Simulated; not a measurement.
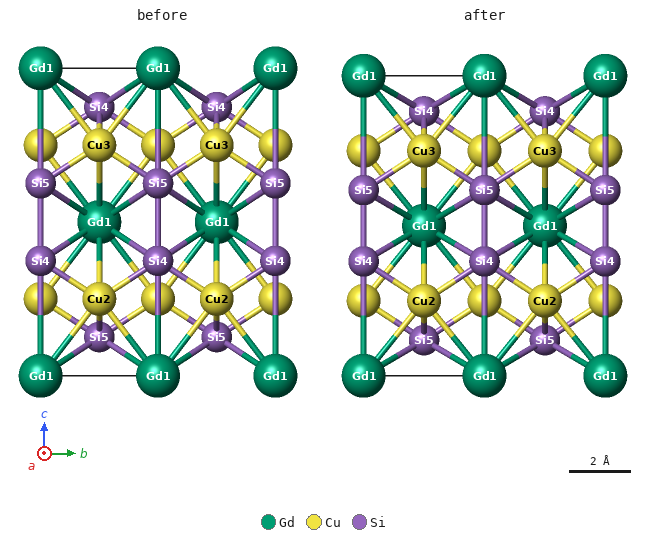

The structure of crystalline GdCu2Si2 (built on the ThCr2Si2 type) (coarse preliminary run) before (left) and after (right) a relaxation, at one scale.

Style: ball-and-stick. Shown: the conventional cell (2 times the calculation's cell), repeated 1 × 2 × 1 with one cell outlined, along the a axis. Lengths and directions refer to the drawn axes.

Theory: DFT PBE, scalar-relativistic, plane waves, PAW. (plane-wave cutoff 420 eV; k-point mesh 8 × 8 × 8; occupations gaussian; smearing width 0.05 eV; collinear spin; cell and atoms relaxed; force threshold 0.03 eV/Å; at most 60 steps)

**Describe what moved and what it gained.**

After 3 accepted moves (4 points after the start) the energy has fallen by 0.240 eV per cell of the calculation. The largest force component goes from 1.5 to 0.023 eV/Å. The pressure goes from 5.06 to −0.05 GPa. The SCF was repeated once at an unchanged geometry on a basis and grid sized afresh for the cell, which shifted the energy by 1.2 meV per cell of the calculation at most. The largest moves relative to the cell, 0.072 Å, are those of Si4 and Si5. Si5 goes along −c. Gd and Cu stay in place. The drawn cell changes as follows: a = b 3.899 → 4.014 Å (+3.0 %), c 10.211 → 9.964 Å (−2.4 %); the volume changes by +3.4 %. Among the contacts that change: Si4–Si5 2.573 → 2.367 Å, Cu2–Si4 2.325 → 2.396 Å, Gd1–Si4 3.043 → 3.075 Å, Gd1–Si4 (another image) 3.819 → 3.799 Å. The space group stays I4/mmm (No. 139).

The PBE cell relaxation behind this (5 atoms in its input) took 37 s (wall time) on 4 threads of Intel Xeon 6975P-C (Granite Rapids), with a peak memory of 0.71 GiB. Launch command: `dft run input.yaml --threads 4 --pin off --max-ram 8192MiB --backend cpu --events-out ev --progress --plain --runs-dir out`. The host was shared, and the program was a development build.
